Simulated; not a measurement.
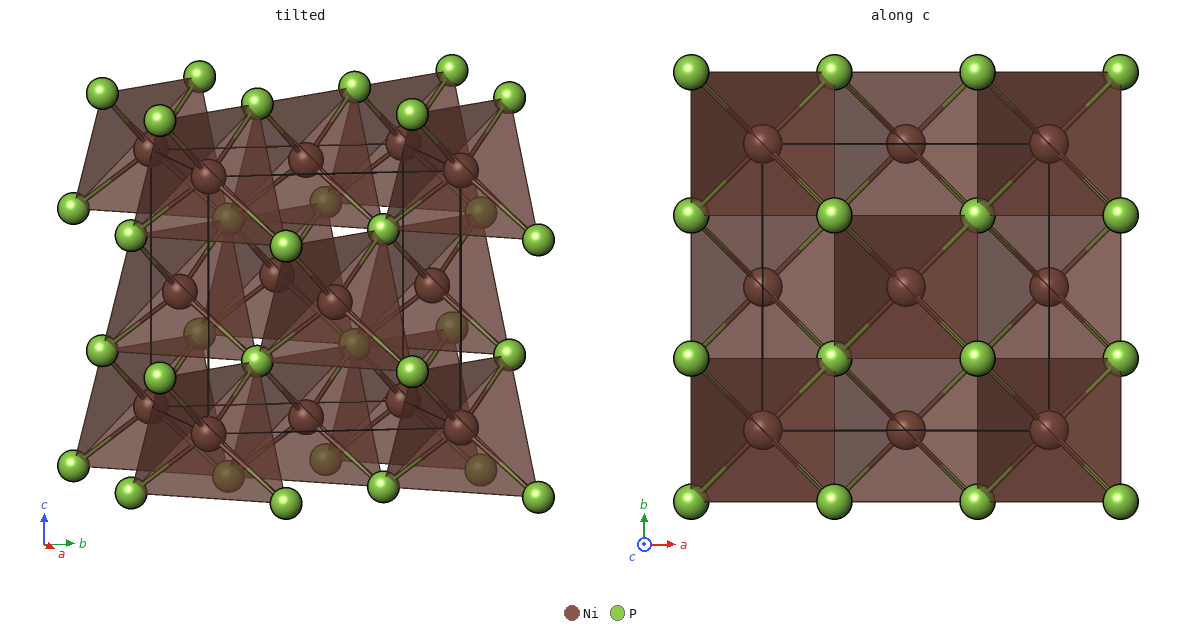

Shown here is a polyhedral view of the crystal, taken slightly off an axis and along the c axis. The lines enclose the conventional unit cell; boundary atoms appear with their images. Some atoms of the next cells are drawn as well.

NiP, zinc blende (sphalerite type), space group F-43m (No. 216), a = 5.041 Å, b = 5.041 Å, c = 5.041 Å, α = 90.00°, β = 90.00°, γ = 90.00°. The structure comes from a structure type filled with these elements by a generator (whether the compound takes this form wasn't checked). Earlier steps of the study, as a rule a relaxation of our own, may have changed the cell and positions, so they can lie some per cent off the listed ones. It went into a calculation with the program.

This one geometry was computed with an electronic-structure code (DFT, plane waves, PAW) at five levels of theory: PBE with spin-orbit coupling, LDA, PBE, PBEsol and r2SCAN.

Q: Which level gives the highest pressure at this volume, and what does that say about its equilibrium volume?

A: Highest: PBE with spin-orbit coupling (-0.1 GPa) and PBE (-0.1 GPa), which points to the largest equilibrium volume. Lowest, with the smallest volume: LDA (-8.3 GPa). Levels within 0.5 GPa of each other can't be told apart.

Q: How does the band gap change with the level of theory?

A: All levels give a metal.

Q: Collect the results in a table.

A:
| level | cutoff (eV) | k-mesh of the run's cell | gap (eV) | pressure (GPa) | absolute moment (μB/atom) |
| --- | --- | --- | --- | --- | --- |
| PBE with spin-orbit coupling | 420 | 12×12×12 | metal | -0.1 | 0.00 |
| LDA | 420 | 12×12×12 | metal | -8.3 | 0.00 |
| PBE | 420 | 12×12×12 | metal | -0.1 | 0.00 |
| PBEsol | 420 | 12×12×12 | metal | -5.0 | 0.00 |
| r2SCAN | 500 | 12×12×12 | metal | -3.1 | 0.00 |

Gaps are taken on the k-mesh, the band path or extra points of each run.

Wall times with 2 atoms in the input: PBEsol single point, 3.9 s; LDA single point, 3.9 s; PBE single point, 5.5 s; r2SCAN single point, 21 s; PBE single point with spin-orbit coupling, 67 s. They ran on 2 threads of Arm Neoverse V2. Launch command: `dft run input.yaml --threads 2 --pin off --max-ram 2662MiB --backend cpu --events-out ev --progress --plain --runs-dir out`. This isn't a like-for-like benchmark. The hosts were shared with other jobs. The program was a development build.
